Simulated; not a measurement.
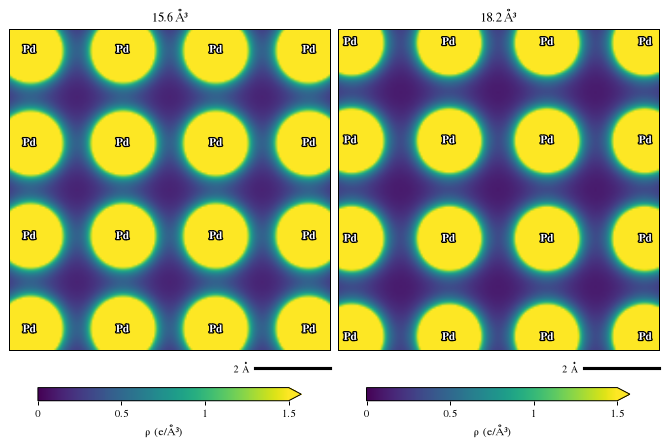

Pd. The valence pseudo-density of cells scaled evenly to different volumes (given per atom above each panel), on the (100) plane of each (indices in the axes of the cell below), at one length scale and on one colour scale.

A generated structure, not necessarily the stable one; the program warned that a starting moment wasn't kept; spin-polarised, but the moments vanished.

All numbers below come from DFT, PBEsol, plane waves (420 eV) with PAW, scalar-relativistic.

The largest cell:

```
Pd
1.0
     2.63289    0.00000    0.00000
     0.00000    2.63289    0.00000
     0.00000    0.00000    2.63289
Pd
1
Cartesian
  0.0000 0.0000 0.0000
```

| volume (Å³/atom) | Pd–Pd contact in the plane (Å) | ρ at its midpoint (e/Å³) | 
| --- | --- | --- |
| 15.55 | 2.496 | 0.470 | 
| 16.90 | 2.566 | ? | 
| 18.25 | 2.633 | 0.349 | 

What values belong in the row with question marks?

Over the known rows ln ρ falls by 2.17 per Å of Pd–Pd distance (the line through the two), which gives 0.404 e/Å³ at 2.566 Å; the calculation gives 0.406 e/Å³.

Timing: 3 timed runs behind this took 4.3 to 6.3 s of wall time each, on 2 threads of Arm Neoverse V1. The hosts were shared, and the program was a development build.
